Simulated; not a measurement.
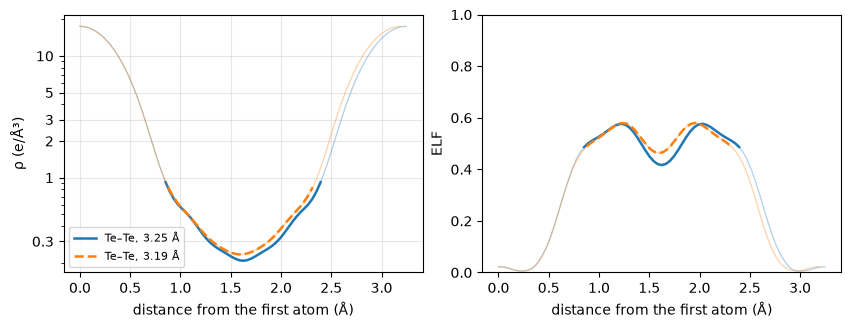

Figure 1: Te. Valence charge density (pseudo) and ELF along straight lines between neighbouring atoms. Thin, pale parts lie inside the atomic spheres.

Space group P6/mmm; set up as Te, omega (AlB2-type); a generated structure, not necessarily the stable one; changed on purpose from its base cell (volume × 0.96).

All numbers below come from DFT, RPBE, plane waves (420 eV) with PAW, scalar-relativistic.

The density is the valence pseudo-density of a PAW calculation; it isn't the true density close to the nuclei.

```
CELL_PARAMETERS angstrom
5.52968 0.00000 0.00000
-2.76484 4.78884 0.00000
0.00000 0.00000 3.24646
ATOMIC_POSITIONS crystal
Te 0.00000 0.00000 0.00000
Te 0.33333 0.66667 0.50000
Te 0.66667 0.33333 0.50000
```

> What can be read from the curves?

Te–Te (3.25 Å): the density is about 0.21 e/Å³ at the midpoint; the ELF is about 0.40 at the midpoint.
Te–Te (3.19 Å): ρ at the midpoint is about 0.23 e/Å³; the ELF peaks at about 0.60 in the valence shell of Te, 1.2 Å from its nucleus, and is about 0.45 at the midpoint.

The RPBE equation of state behind this (3 atoms in its input) took 6.1 s on 2 threads (processor not recorded). The program was a development build.
